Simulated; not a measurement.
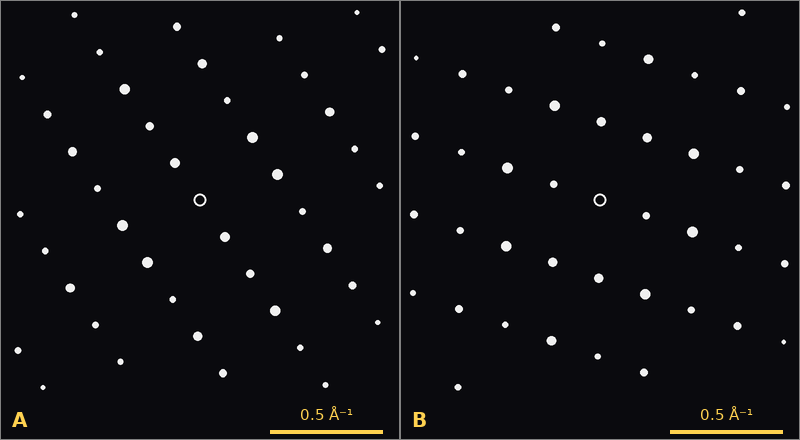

Kinematic electron diffraction patterns (200 kV, B = 0.5 Å², same scale, each along a low-index zone) of two structures of composition Na2H6Pt, each relaxed at zero pressure with DFT PBE, scalar-relativistic, plane waves, PAW.

The structures (standard cells):
1. C2/m (No. 12), a = 9.106 Å, b = 2.986 Å, c = 7.814 Å, β = 92.93°, 18 atoms; generated start, possibly hypothetical
2. P-62m (No. 189), a = 5.745 Å, c = 3.261 Å (hexagonal axes), 9 atoms; generated start, possibly hypothetical

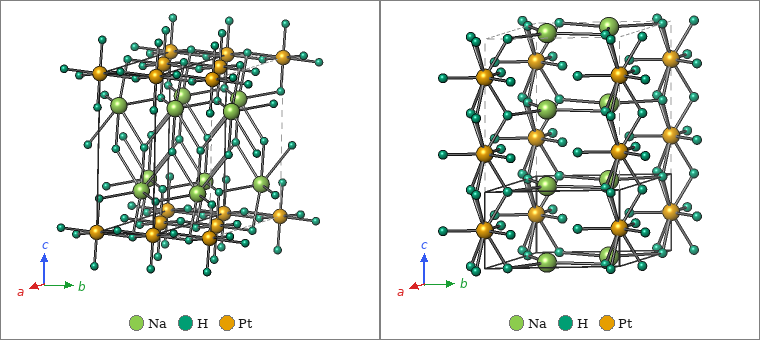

Drawings of the structures 1 to 2, from left to right (each may span several cells).

Question: Which pattern belongs to which structure, and along which zone?

Answer: A is structure 2 along [101] or an equivalent direction: centred rectangular net of 0 1 0 at d = 4.98 Å and 1 0 -1 at d = 2.73 Å, 74.1° apart. B is structure 1 along [001]: centred rectangular net of 2 0 0 at d = 4.55 Å and 1 1 0 at d = 2.84 Å, 71.8° apart.

Question: Rank the structures by their computed energy.

Answer: Structure 1 (C2/m, 11.79 Å³ an atom) is the lowest of these; structure 2 (P-62m, 10.36 Å³ an atom) lies about 220 meV an atom higher. These are static energies at 0 K; other structures, not shown, may lie lower still.

Timing: of two timed runs behind this (PBE cell relaxation; inputs of 9 atoms), the shorter needed 71 s of wall time and the longer 9.1 min, on one thread of Arm Neoverse V1. Launch command: `dft run input.yaml --threads 1 --pin off --max-ram 2560MiB --backend cpu --events-out ev --progress --plain --runs-dir out`. The hosts were shared with other jobs. The program was a development build.
